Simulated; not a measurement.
System: Si (space group Fm-3m).

Computed with an electronic-structure code: plane-wave DFT, scalar-relativistic PAW made under PBE with cores redone for the functional, no dispersion; the given relaxed cell is scaled uniformly, energy at zero smearing counts from the unscaled cell, pressure at the given Fermi-Dirac smearing is positive in compression. All runs: no spin polarisation.

wave cutoff 420 eV; smearing width 0.1 eV.

Settings that differ: revPBE: k mesh 16×16×16; BLYP: k mesh 15×15×15; V(given) differs: revPBE 14.57 Å³/atom, BLYP 16.60 Å³/atom.

What does the calculation give for the energy change per atom against V/V(given), with one curve for each functional? The cases: revPBE; BLYP.

The fitted equilibrium volumes, smallest first, are revPBE 14.59, BLYP 16.60 Å³/atom. The fitted bulk moduli, smallest first, are BLYP 51.5, revPBE 84.1 GPa.

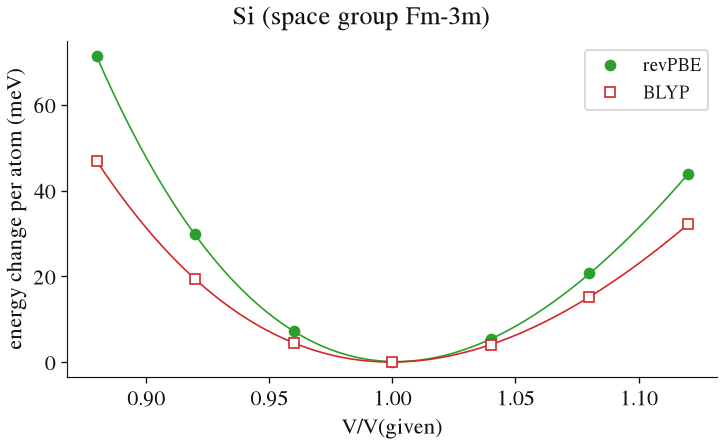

Cost: 14 timed runs behind this took 0.72 to 1.5 s of wall time each (median 0.95 s), on 2 threads of Intel Xeon Platinum 8259CL (Skylake/Cascade Lake) or Intel Xeon Platinum 8488C (Sapphire Rapids). The hosts were shared with other jobs. The program was a development build.
